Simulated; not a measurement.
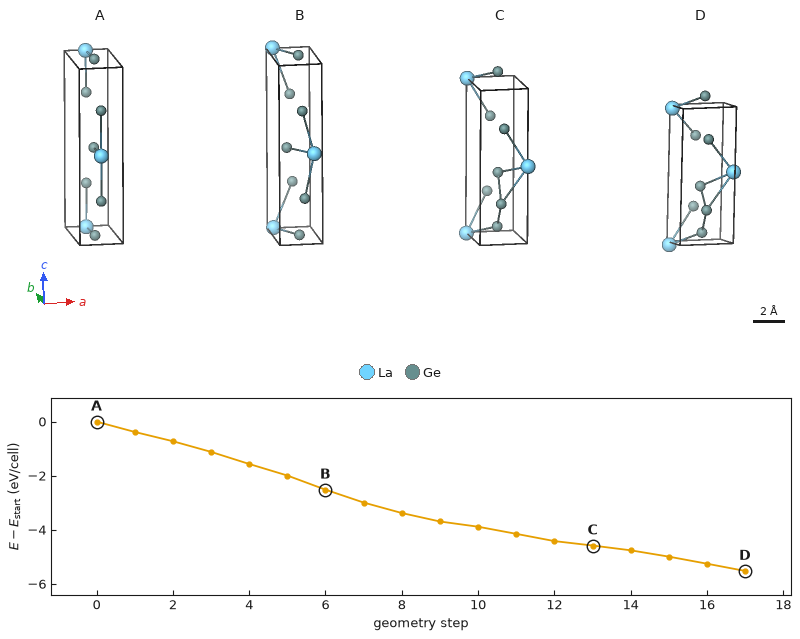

Frames of a relaxation of a crystal of LaGe₂ (a generated structure, set up in P1) (coarse preliminary run), marked on the history of the run. A ball-and-stick model of the cell of the calculation, seen from a free direction.

Theory: DFT PBE, scalar-relativistic, plane waves, PAW. Set-up: plane-wave cutoff 420 eV; k-point mesh 8 × 4 × 2; occupations gaussian; smearing width 0.2 eV; no spin polarisation; cell and atoms relaxed; force threshold 0.025 eV/Å; at most 60 steps.

What happens along the run?

Answer. The run was cut off at its time limit before the relaxation converged, so the last structure is only a point on the way. Over 17 geometry steps the energy falls by 5.520 eV per cell of the calculation. Largest force component: 0.85 eV/Å at the start, 0.37 eV/Å at the end. The pressure goes from 0.67 to −0.39 GPa. A La atom moves most relative to the cell: 1.91 Å along [−3 −1 0]. Largest moves by element: La 1.91 Å, Ge 1.04 Å. Cell: a 2.906 → 3.567 Å (+22.7 %), b 6.095 → 4.977 Å (−18.3 %), c 11.896 → 9.621 Å (−19.1 %), α 90.9° → 107.5°, γ 88.0° → 90.0°. Volume −22.6 %. Near-neighbour distances that change, for instance: Ge–Ge 4.251 → 2.509 Å, Ge–Ge 4.226 → 2.572 Å, Ge–La 4.217 → 3.099 Å, Ge–La 4.155 → 3.084 Å. New near contacts form: Ge–La (4.12 → 3.08 Å), Ge–La (4.19 → 3.13 Å), Ge–La (4.22 → 3.10 Å). Bond angles that change, for instance: Ge–La–Ge 176.9° → 94.4°, Ge–La–Ge 178.9° → 100.8°, La–Ge–La 178.9° → 100.8°. The space group stays P1 (No. 1). Cost: 9.6 min on 1 thread of Intel(R) Xeon(R) Platinum 8259CL CPU @ 2.50GHz (Skylake/Cascade Lake), with other jobs on the host, peak memory 0.61 GiB. From step 0 to 6: a La atom moves most (1.00 Å), volume −1.4 %, energy −2.515 eV per cell of the calculation. From step 6 to 13: a Ge atom moves most (0.94 Å), volume −16.2 %, energy −2.065 eV per cell of the calculation. From step 13 to 17: a La atom moves most (0.57 Å), volume −6.4 %, energy −0.940 eV per cell of the calculation.

```
step  E − E(0), meV/atom  largest force component, eV/Å  pressure, GPa  volume, Å³/atom
   0                0.00                         0.8532           0.67           35.090
   1              -63.48                         1.1417          -0.17           35.651
   2             -120.69                         1.1699          -0.54           35.877
   3             -186.25                         1.1657          -0.82           35.927
   4             -260.80                         1.1730          -1.10           35.769
   5             -332.01                         1.0237          -1.36           35.423
   6             -419.17                         0.7840          -1.62           34.607
   7             -498.46                         0.4247          -1.57           33.628
   8             -563.06                         0.3571          -1.05           32.322
   9             -615.26                         0.3091          -0.06           30.855
  10             -647.43                         0.2609           0.05           30.249
  11             -691.37                         0.5503           0.26           29.609
  12             -736.05                         0.5833           0.69           29.249
  13             -763.28                         0.5424           1.71           29.013
  14             -792.83                         0.2561          -0.06           29.758
  15             -831.79                         0.2388          -0.77           29.364
  16             -875.35                         0.3404          -1.09           28.560
  17             -919.97                         0.3729          -0.39           27.150
```
